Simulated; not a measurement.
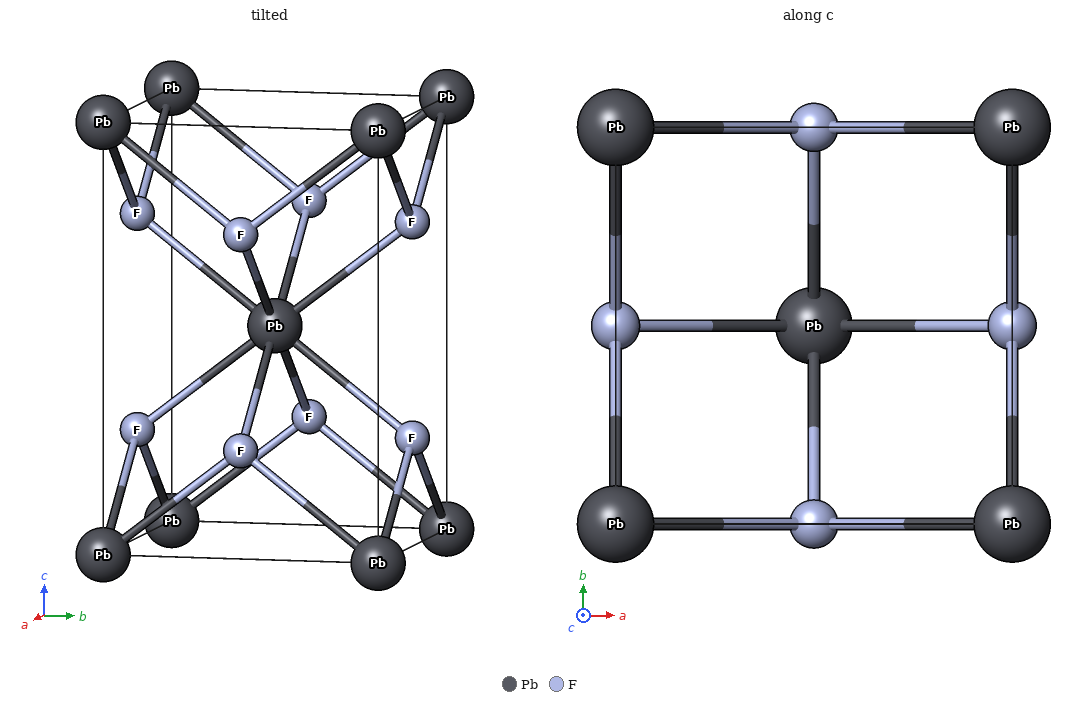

Structure drawing (ball-and-stick), viewed slightly off an axis and along the c axis. The edges of the conventional unit cell are marked.

PbF2, space group I4/mmm (No. 139), a = 4.019 Å, b = 4.019 Å, c = 6.180 Å, α = 90.00°, β = 90.00°, γ = 90.00°. The cell started as a structure type filled with these elements by a generator (whether the compound takes this form wasn't checked). The cell was then strained or its atoms displaced on purpose. A calculation with the program used it as input.

This one geometry was computed with an electronic-structure code (DFT, plane waves, PAW) at three levels of theory: HSE06, PBE and r2SCAN. It was relaxed with r2SCAN and then strained.

Which level gives the highest pressure at this volume, and what does that say about its equilibrium volume?

Highest: PBE (6.1 GPa), which points to the largest equilibrium volume. Lowest, with the smallest volume: r2SCAN (3.0 GPa). Levels within 0.5 GPa of each other can't be told apart.

How does the band gap change with the level of theory?

PBE: a gap of 4.11 eV, indirect; r2SCAN: a gap of 4.59 eV, indirect; HSE06: a gap of 5.36 eV, indirect.

Collect the results in a table.

| level | cutoff (eV) | k-mesh of the run's cell | gap (eV) | pressure (GPa) |
| --- | --- | --- | --- | --- |
| HSE06 | 420 | 6×6×6 | 5.36 | 4.2 |
| PBE | 420 | 8×8×8 | 4.11 | 6.1 |
| r2SCAN | 500 | 8×8×8 | 4.59 | 3.0 |

Gaps are taken on the k-mesh, the band path or extra points of each run.

Wall times with 3 atoms in the input: PBE single point, 1.2 s; r2SCAN single point, 3 s; HSE06 single point, 51 s. They ran on 4 threads of Arm Neoverse V1. Launch command: `dft run input.yaml --threads 4 --pin off --max-ram 4608MiB --backend cpu --events-out ev --progress --plain --runs-dir out`. This isn't a like-for-like benchmark. The hosts were shared with other jobs. The program was a development build.
